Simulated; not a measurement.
# GW calculation of PbSe

System: PbSe (2 atoms in the cell).
Method: G0W0 on PBE, plane waves, PAW, no spin polarisation.

The structure was built on a prototype by a generator. The geometry comes from this level: r2SCAN (a point of a series of strains). It belongs to a series of runs on one base structure; here: hydrostatic strain -3.0%. Figures and captions count atoms from 1; the log counts them from 0 in places.

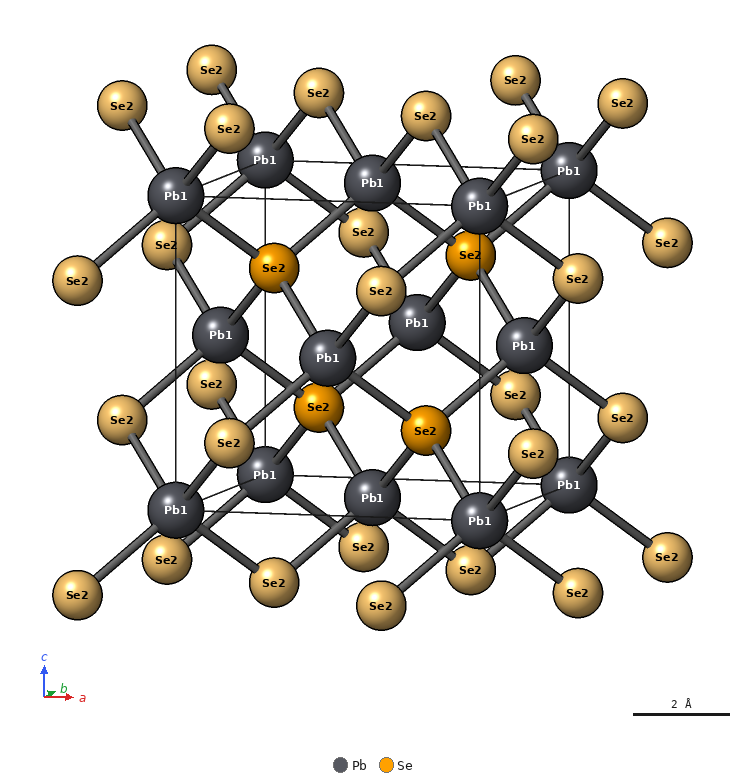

**Figure 1.** The input geometry (ball-and-stick view of the cell 4 times as large as that of the calculation, set on its symmetry axes, seen slightly off an axis; neighbours outside the cell are drawn fainter; atoms are numbered from 1 in the order of the input). Near neighbours in the crystal (not all of them lie inside the picture): Pb has 4 Se at 2.88 Å; Se has 4 Pb at 2.88 Å.

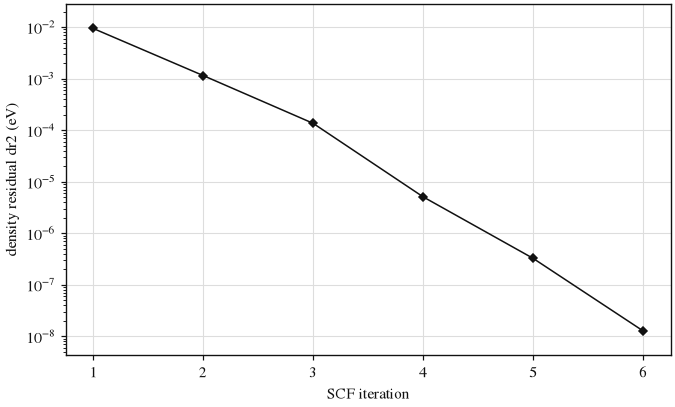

**Figure 2.** Convergence of the self-consistent field: density residual dr2 against the SCF iteration. The residual falls at every step.

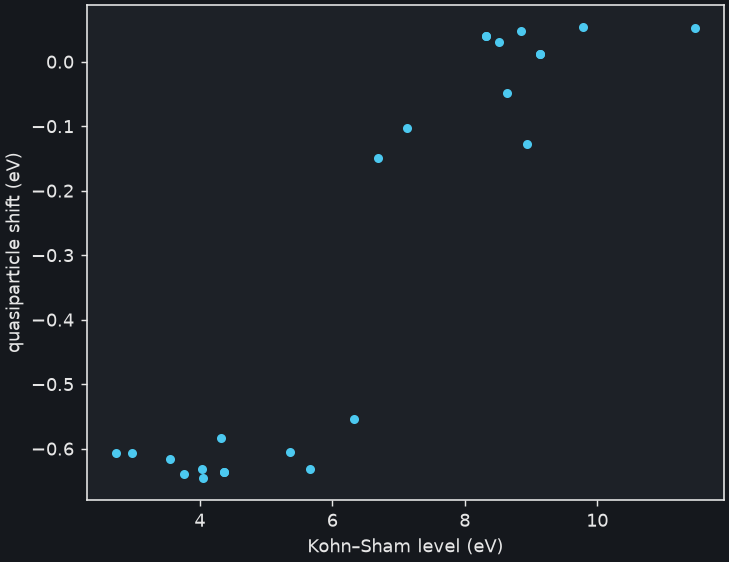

**Figure 3.** Quasiparticle corrections (linearised) against the Kohn–Sham levels, for the bands and k-points computed. On this mesh the gap goes from 0.37 to 0.77 eV.

These pictures come from the run below.

Input:
```yaml
crystal:
  lattice:
    - [0.0, 3.3205080158, 3.3205080158]
    - [3.3205080158, 0.0, 3.3205080158]
    - [3.3205080158, 3.3205080158, 0.0]
  atoms:
    - { symbol: Pb, position: [0.0, 0.0, 0.0] }
    - { symbol: Se, position: [0.25, 0.25, 0.25] }
kpoints:
  mp_grid: { grid: [4, 4, 4] }
hamiltonian:
  xc: pbe
scf:
  occupations: { method: fixed }
gw:
  n_empty_bands: 305
  ecut_chi: 150
  qp_bands: [v2, c2]
  qp_kpoints: band_edges
  screening: { model: contour_deformation }
```

Command:
```bash
dft run input.yaml --threads 4 --pin off --max-ram 4608MiB --backend cpu --events-out ev --progress --plain --runs-dir out
```

Log:
```
Engine: dft, aarch64-unknown-linux-gnu
Pseudopotentials: kind: paw
Pseudopotential: Pb, paw, valence charge 14, recommended cutoff 420 eV (normal), Pb.paw
Pseudopotential: Se, paw, valence charge 16, recommended cutoff 420 eV (normal), Se.paw
Functional definition: PBE
  parameter kappa = 0.804
  parameter beta = 0.06672455060314922
  exchange = pbe_x(kappa = kappa, mu = beta*pi^2/3)
  correlation = pbe_c(beta = beta)
Crystal: 2 atoms, lattice volume = 73.222 Å³
Basis set: ecut = 420 eV, 1459 PW (Γ)
Bands: 19, of which v1, the nominal top of the filled ones, is band 15 counted from 1 (14 counted from 0)
Symmetry: 24 space group operations
Space group: F-43m (ITA 216), of the structure as read, at distance tolerance 4.2e-5 Å
k-points: 8 of 64 (time reversal used)
Non-local potential: Pb, projectors of the file, l = 0: 2, l = 1: 2, l = 2: 2, l = 3: 2
Non-local potential: Se, projectors of the file, l = 0: 2, l = 1: 2, l = 2: 3, l = 3: 1
PAW form: soft (Blöchl's): semilocal exchange-correlation on the pseudo side does not see the compensation charge
PAW one-centre angular grid: Pb, 590 points (default); XC on 64 Gauss nodes
PAW one-centre angular grid: Se, 590 points (default); XC on 64 Gauss nodes
Initial density: superposition of atomic densities (neutral atoms: chi_scale 0, normalization atom), corrected by the library's trained network
Initial wavefunctions: pseudopotential atomic-orbital guess
Functional: x = pbe(κ = 0.804, μ = 0.2195149727645171), c = pbe(β = 0.06672455060314922)
SCF iter   1: F=—  HF=-17376.161265 eV  |F-HF|=—  |Δ(HF+E_count)|=         —  Δρ=2.34e-3  dr2=9.43e-3  ethr=1.77e-3  ⟨swp⟩=5.0  Hψ=620  notcnv=0  defer=12
preconditioner: auto → none  [insulator: Δε(μ)=0.412 eV  Ē_g=14.981 eV  n_scr=14 (ndim 8)  ℏωp=19.4 eV  f_vac=0.182  ε∞_Penn≈2.7]
SCF iter   2: F=—  HF=-17376.158466 eV  |F-HF|=—  |Δ(HF+E_count)|=   2.80e-3  Δρ=1.06e-3  dr2=1.15e-3  ethr=3.14e-5  ⟨swp⟩=2.9  Hψ=285  notcnv=0  defer=12
SCF iter   3: F=—  HF=-17376.158302 eV  |F-HF|=—  |Δ(HF+E_count)|=   1.64e-4  Δρ=3.79e-4  dr2=1.36e-4  ethr=3.85e-6  ⟨swp⟩=2.8  Hψ=241  notcnv=0  defer=12
SCF iter   4: F=—  HF=-17376.158503 eV  |F-HF|=—  |Δ(HF+E_count)|=   2.01e-4  Δρ=8.44e-5  dr2=5.10e-6  ethr=4.53e-7  ⟨swp⟩=2.0  Hψ=212  notcnv=0  defer=12
SCF iter   5: F=—  HF=-17376.158511 eV  |F-HF|=—  |Δ(HF+E_count)|=   8.34e-6  Δρ=2.38e-5  dr2=3.27e-7  ethr=1.70e-8  ⟨swp⟩=2.2  Hψ=240  notcnv=0  defer=3
SCF iter   6: F=-17376.158512 eV  HF=-17376.158512 eV  |F-HF|=4.56e-8  |Δ(HF+E_count)|=   9.66e-7  Δρ=3.97e-6  dr2=1.28e-8  ethr=3.33e-10  ⟨swp⟩=6.1  Hψ=575  notcnv=0
SCF 1 converged in 6 iterations: F = -17376.158512 eV  dr2 = 1.28e-8
  greatest PAW one-centre occupation: 1.000 electrons in one spin orbital (limit 2), on the Se atom at site 1 (counted from 0), in its partial waves of l = 2
NSCF: frozen V_eff on 8 k-points
G₀W₀ screening: q 1/8
G₀W₀ screening: q 2/8 (q-point 5)
G₀W₀ screening: q 3/8 (q-point 6)
G₀W₀ screening: q 4/8 (q-point 2)
G₀W₀ screening: q 5/8 (q-point 4)
G₀W₀ screening: q 6/8 (q-point 8)
G₀W₀ screening: q 7/8 (q-point 3)
G₀W₀ screening: q 8/8 (q-point 7)
G₀W₀ self-energy: k 1/6
G₀W₀ self-energy: k 2/6
G₀W₀ self-energy: k 3/6
G₀W₀ self-energy: k 4/6
G₀W₀ self-energy: k 5/6
G₀W₀ self-energy: k 6/6
NSCF: frozen V_eff on 1 k-points
SCF converged after 6 iterations
Free energy (F): -17376.158512 eV
Harris-Foulkes:  -17376.158512 eV  (|F-HF|=4.56e-8)
Internal energy: -17376.158512 eV  (E = F + TS)
E sigma→0 (E₀):  -17376.158512 eV
Fermi energy:    6.321688 eV
--- Per-component energies (eV) ---
  E_band       = -507.730982
  E_kinetic    = 407.598819
  E_local      = -4195.766540  (includes V_loc(G=0)·N_el)
  E_nonlocal   = -246.381774
  E_hartree    = 1934.907498
  E_xc         = -326.099651
  E_vxc        = -231.756361  (∫ρ·V_xc dr)
  E_paw        = -12314.182884  (= ΣΔE_a)
  E_vpaw       = -111.235184  (= ΣTr[D̂ρ^β])
  E_aug_tail   = -0.000505  (compensation charges beyond the density's cutoff)
  E_ewald      = -2636.233475
  E_smearing   = -0.000000  (= −TS)
  E_closure    = 0.000000  (closes the sum)
  Σ components = -17376.158512   (vs F -17376.158512, Δ=0.00e0)
--- Band table (eV; the first three rows and the last of 8) ---
  k-point 0: bands = ["-40.9300", "-40.9300", "-40.9300", "-40.9280", "-40.9280", "-10.6207", "-10.6207", "-10.6207", "-10.5713", "-10.5713", "-7.1039", "0.0881", "4.3644", "4.3644", "4.3644", "8.3192", "8.3192", "8.3192", "10.9923"]
  k-point 1: bands = ["-40.9300", "-40.9300", "-40.9300", "-40.9280", "-40.9280", "-10.6433", "-10.6139", "-10.6139", "-10.5704", "-10.5704", "-6.7719", "-0.9147", "4.0299", "4.0299", "4.3251", "8.6328", "8.8423", "8.8423", "12.6958"]
  k-point 2: bands = ["-40.9301", "-40.9300", "-40.9300", "-40.9280", "-40.9280", "-10.6652", "-10.6089", "-10.6089", "-10.5679", "-10.5679", "-6.3545", "-1.8597", "3.7606", "3.7606", "4.0517", "9.1367", "9.1367", "10.1505", "12.7610"]
  k-point 7: bands = ["-40.9301", "-40.9300", "-40.9300", "-40.9280", "-40.9280", "-10.6824", "-10.6035", "-10.5926", "-10.5755", "-10.5669", "-6.0504", "-2.2523", "2.6763", "2.7281", "6.3217", "8.5232", "8.9390", "10.9166", "12.2482"]
--- G₀W₀: contour deformation, 8 samples at zero and on the imaginary axis and 2 off it, 64 q-points, 305 empty bands' worth ---
  eigenvalues of the whole cell's RPA ε∞ on this k-mesh (on a slab, of 1 + 4πα/V) = 7.1477, 7.1477, 7.1477; static W/v taken at q = 0 is 0.139905
  gw.qp_kpoints: band_edges: 6 of 8 stored k-points solved, in 1 pass; an edge of the gap read off the rows below is read off those points alone
    valence top: of the k-points left out ik 4 came nearest to being solved in a further pass, in band 15 (counted from 1, as in the quasiparticle table): it holds the edge there only if its correction is more favourable than any solved in that band by at least 0.685 eV; those differ by 0.074 eV
    conduction bottom: of the k-points left out ik 4 came nearest to being solved in a further pass, in band 16 (counted from 1, as in the quasiparticle table): it holds the edge there only if its correction is more favourable than any solved in that band by at least 1.271 eV; those differ by 0.190 eV
    ik  band        ε_KS         Σx   Σc(E_QP)       V_xc       Z   E_QP_lin       E_QP  E_QP is
     0    14      4.3644   -17.3019     1.9936   -14.6860  0.7053     3.7280     3.7421  root
     0    15      4.3644   -17.3019     1.9936   -14.6860  0.7053     3.7280     3.7421  root
     0    16      8.3192    -7.9832    -3.6248   -11.6481  0.7549     8.3594     8.3593  root
     0    17      8.3192    -7.9832    -3.6248   -11.6481  0.7549     8.3594     8.3593  root
     1    14      4.0299   -16.9541     2.1163   -14.2171  0.7034     3.3980     3.4092  root
     1    15      4.3251   -15.7858     1.5019   -13.6785  0.6972     3.7415     3.7197  root
     1    16      8.6328    -8.4045    -3.5363   -11.8929  0.7555     8.5850     8.5849  root
     1    17      8.8423    -8.1428    -3.7745   -11.9646  0.7445     8.8897     8.8895  root
     2    14      3.7606   -16.7751     2.2413   -13.9166  0.7011     3.1211     3.1433  root
     2    15      4.0517   -14.9517     1.4450   -12.8951  0.7407     3.4064     3.4401  root
     2    16      9.1367    -7.8729    -3.8415   -11.7259  0.7493     9.1483     9.1483  root
     2    17      9.1367    -7.8729    -3.8415   -11.7259  0.7493     9.1483     9.1483  root
     3    14      3.5478   -16.4473     2.3004   -13.5467  0.6828     2.9313     2.9476  root
     3    15      5.3608   -16.9847     1.2899   -15.1042  0.7269     4.7562     4.7703  root
     3    16      7.1342    -6.9277    -3.3040   -10.1280  0.7755     7.0308     7.0305  root
     3    17      9.7824    -8.7108    -4.0778   -12.8417  0.7135     9.8355     9.8355  root
     6    14      2.9700   -16.1248     2.5736   -12.9598  0.6675     2.3630     2.3785  root
     6    15      5.6697   -15.6488     1.0159   -14.0140  0.7362     5.0375     5.0507  root
     6    16      6.6927    -6.6701    -3.2160    -9.7360  0.7776     6.5430     6.5426  root
     6    17     11.4781    -9.2634    -4.7759   -14.0933  0.8362    11.5309    11.5321  root
     7    14      2.7281   -15.5504     2.6125   -12.3478  0.6706     2.1212     2.1380  root
     7    15      6.3217   -16.7872     0.7449   -15.4942  0.7420     5.7672     5.7736  root
     7    16      8.5232    -8.0133    -3.8050   -11.8492  0.7419     8.5540     8.5540  root
     7    17      8.9390    -7.2835    -3.7253   -10.8800  0.7153     8.8109     8.8101  root
```

Summary:

| quantity | value |
| --- | --- |
| outcome | converged |
| space group (tolerance 0.01 Å) | F-43m (216) |
| electrons treated | 30 |
| free energy | −17376.1585 eV |
| Fermi energy | 6.322 eV |
| gap on the k-point mesh | 0.37 eV |
| quasiparticle gap on the mesh | 0.77 eV |
| hardware | 4 threads of Arm Neoverse V1, 24 GiB of memory available, shared host |
| wall time | 71 s (CPU time 4.5 min) |
| peak memory | 1.3 GiB |

Notes:

The GW levels are not extrapolated in basis or mesh. Spin–orbit coupling is left out, which matters for Pb.
